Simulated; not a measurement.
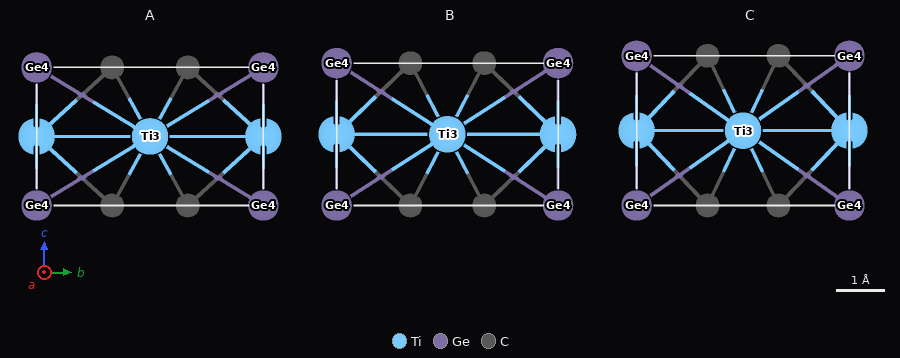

3 geometries from one relaxation of solid Ti3GeC2 (built on the ScCo3B2 type) (coarse preliminary run), in shuffled order. A ball-and-stick model of the cell of the calculation, seen along the a axis.

Case: ScCo3B2 type (P6/mmm, No. 191).

All numbers below come from an electronic-structure code, DFT PBEsol, scalar-relativistic, plane waves, PAW. (plane-wave cutoff 420 eV; k-point mesh 6 × 6 × 6; occupations gaussian; smearing width 0.1 eV; no spin polarisation; cell and atoms relaxed; force threshold 0.04 eV/Å; at most 70 steps)

Q: Put them in the order of the run, from the start to the converged end.

A: C, B, A. They are steps 0, 1, 6, at +153 meV per atom, +22.1 meV per atom relative to the last. The energy falls by 153 meV per atom in 4 accepted moves (6 points after the start). All forces vanish by symmetry, so only the cell relaxes. Pressure: 5.18 GPa at the start and 0.05 GPa at the end. At 2 points the geometry stayed and the basis and grid were re-selected for the new cell (energy shift of 2.0 meV per atom at most each time). The atoms keep their places relative to the cell (all moves are under 0.005 Å). The drawn cell changes as follows: a = b 5.177 → 5.517 Å (+6.6 %), c 3.153 → 2.908 Å (−7.8 %); the volume changes by +4.8 %. Near-neighbour distances that change, for instance: Ti–Ti 3.153 → 2.908 Å, Ti–Ti 2.589 → 2.759 Å, Ge–Ti 3.031 → 3.118 Å, C–Ti 2.172 → 2.157 Å. Among the angles between lasting bonds that change: Ti–C–Ti 93.0° → 84.8°, Ti–C–Ti 73.1° → 79.5°, Ti–C–Ti 139.8° → 136.7°. The space group stays P6/mmm (No. 191).

The PBEsol cell relaxation behind this (6 atoms in its input) needed 33 s of wall time on one thread of Arm Neoverse V2, with a peak memory of 0.4 GiB. The command was `dft run input.yaml --threads 1 --pin off --max-ram 2560MiB --backend cpu --events-out ev --progress --plain --runs-dir out`. The host was shared with other jobs. The program was a development build.
